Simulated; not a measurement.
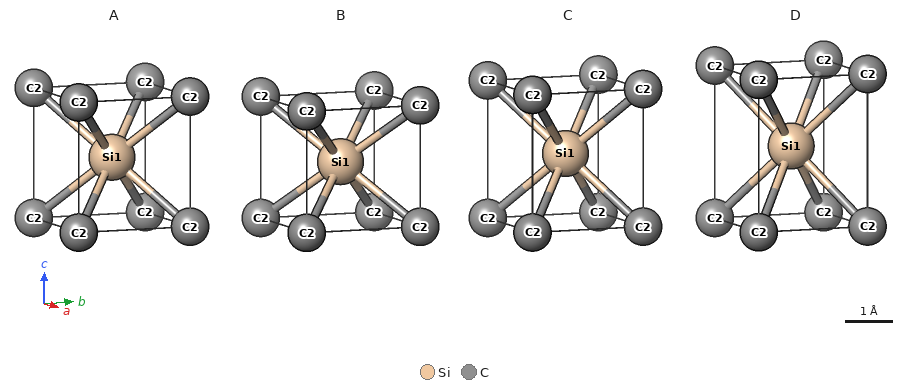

4 geometries from one relaxation of crystalline SiC (built on the CuAu (L1_0)_123 type) (coarse preliminary run), in shuffled order. The picture is a ball-and-stick view of the cell of the calculation, seen slightly off an axis.

Case: CuAu (L1_0) type (P4/mmm, No. 123).

Method: DFT PBE, scalar-relativistic, plane waves, PAW. (plane-wave cutoff 420 eV; k-point mesh 6 × 6 × 6; occupations gaussian; smearing width 0.1 eV; no spin polarisation; cell and atoms relaxed; force threshold 0.04 eV/Å; at most 70 steps)

**Put them in the order of the run, from the start to the converged end.**

D, C, A, B. They are steps 0, 2, 3, 10, at +337 meV per atom, +119 meV per atom, +36.4 meV per atom relative to the last. The energy falls by 337 meV per atom in 8 accepted moves (10 points after the start). All forces vanish by symmetry, so only the cell relaxes. Pressure: −6.77 GPa at the start and 0.09 GPa at the end. The line search rejected the trial step at point 5 of the run, counted from 0. At 1 point the geometry stayed and the basis and grid were re-selected for the new cell (energy shift of 0.3 meV per atom at most each time). No atom moves by more than 0.005 Å relative to the cell. The drawn cell changes as follows: a = b 2.526 → 2.636 Å (+4.4 %), c 3.311 → 2.638 Å (−20.3 %); the volume changes by −13.2 %. Near-neighbour distances that change, for instance: Si1–Si1 3.311 → 2.638 Å, Si1–C2 2.435 → 2.284 Å, Si1–Si1 (another image) 2.526 → 2.636 Å. The space group (tolerance 0.01 Å) goes from P4/mmm (No. 123) to Pm-3m (No. 221).

Limits of the set-up: the k-point mesh may be coarse for a cell with partly filled bands.

The PBE cell relaxation behind this (2 atoms in its input) needed 14 s of wall time on one thread of AMD EPYC 7R43 (Zen 3), with a peak memory of 0.32 GiB. Launch command: `dft run input.yaml --threads 1 --pin off --max-ram 2560MiB --backend cpu --events-out ev --progress --plain --runs-dir out`. The host was shared, so the time is rough. The program was a development build.
